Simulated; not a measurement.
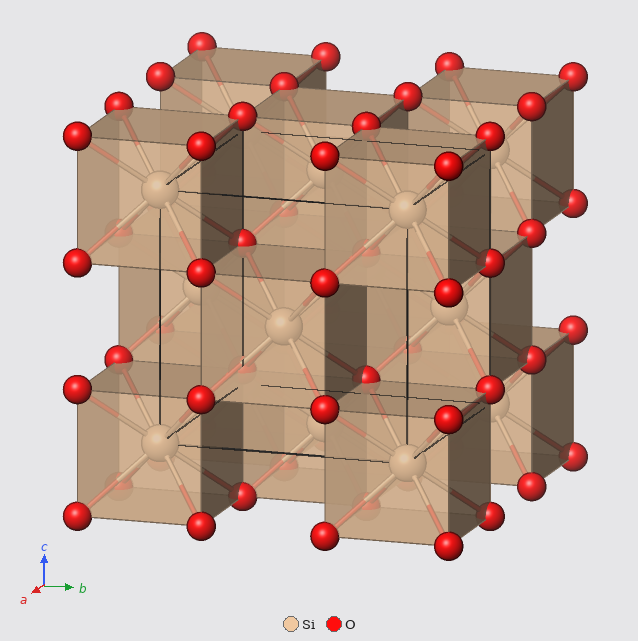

The crystal in a polyhedral representation, seen slightly off an axis. Thin lines show the conventional unit cell, with boundary atoms drawn in all their periodic places. Some atoms of the next cells are drawn as well.

SiO$_{2}$, space group Fm-3m (No. 225), a = 4.46 Å, b = 4.46 Å, c = 4.46 Å, α = 90.00°, β = 90.00°, γ = 90.00°.

Run with DFT, PBE, plane waves, PAW and these settings: 420 eV cutoff, k-points about 0.24 Å⁻¹ apart, Fermi-Dirac smearing of 0.02 eV, no spin polarisation.

**What is the band gap, if any?**

A semiconductor at this level, with a gap of 2.13 eV, direct.

**Would the cell expand or shrink if it could?**

The computed pressure is 24.5 GPa (compressed: it would expand).

The cell started as a structure type filled with these elements by a generator (whether the compound takes this form wasn't checked). The cell was then strained or its atoms displaced on purpose. A calculation with the program used it as input.

At this level of theory the cell isn't at rest (compressed, at 25 GPa), so its distances can differ from those at equilibrium, the more so the softer the solid.

The PBE single point behind this (3 atoms in its input) took 0.94 s of wall time on 4 threads (processor not recorded). The command was `dft run input.yaml --threads 4 --pin off --max-ram 3686MiB --backend cpu --events-out ev --progress --plain --runs-dir out`. The program was a development build.
